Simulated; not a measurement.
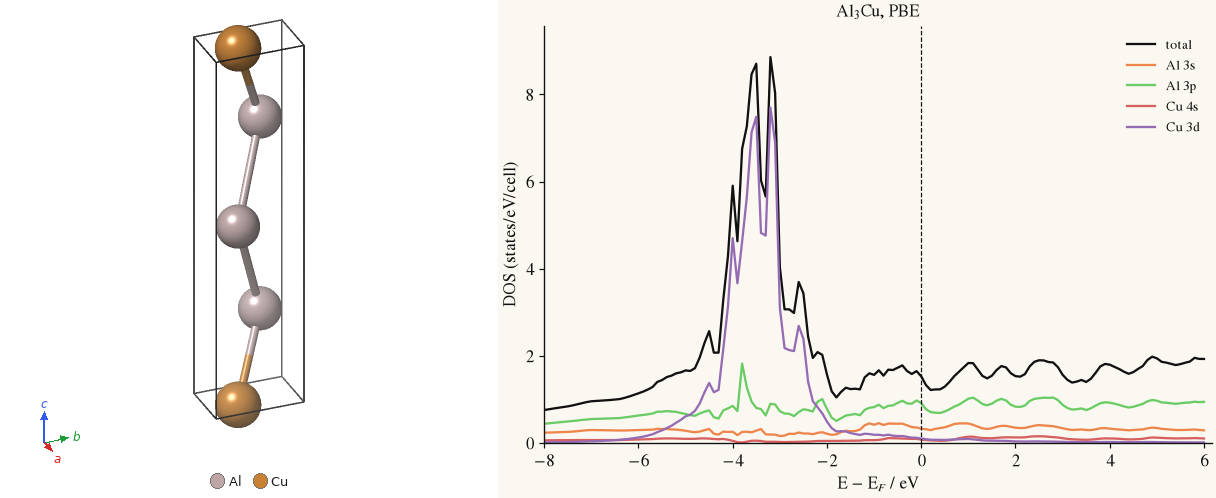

Write a caption that states what the plot shows.

Density of states of Al$_{3}$Cu, space group P-6m2 (No. 187), 4 atoms in the cell, beside the structure. DFT PBE, scalar-relativistic, plane waves, PAW, no spin polarisation, 18×18×6 k mesh, 420 eV cutoff, Gaussian smearing of 0.1 eV. Energies are counted from the Fermi level. The partial curves are projected on Löwdin-orthogonalised atomic shells.

It is a metal. The density of states at the Fermi level is about 1.5 per eV and cell (mean within 0.25 eV), or 0.37 per atom. By projected weight, the states within 0.3 eV of the Fermi level are Al 3p (60 %) and Al 3s (25 %). Over the range shown, the centre of the Cu 3d weight lies 3.3 eV below the Fermi level, and the shell is essentially full. The tallest peak in the window is at −3.2 eV; by projected weight it is Cu 3d (85 %) and Al 3p (10 %).

The structure is an invented one, so it need not be a known or stable phase.

Timing: the PBE single point behind this (4 atoms in its input) took 82 s (wall time) on one thread of Arm Neoverse V1, with a peak memory of 0.48 GiB. The host was shared, and the program was a development build.
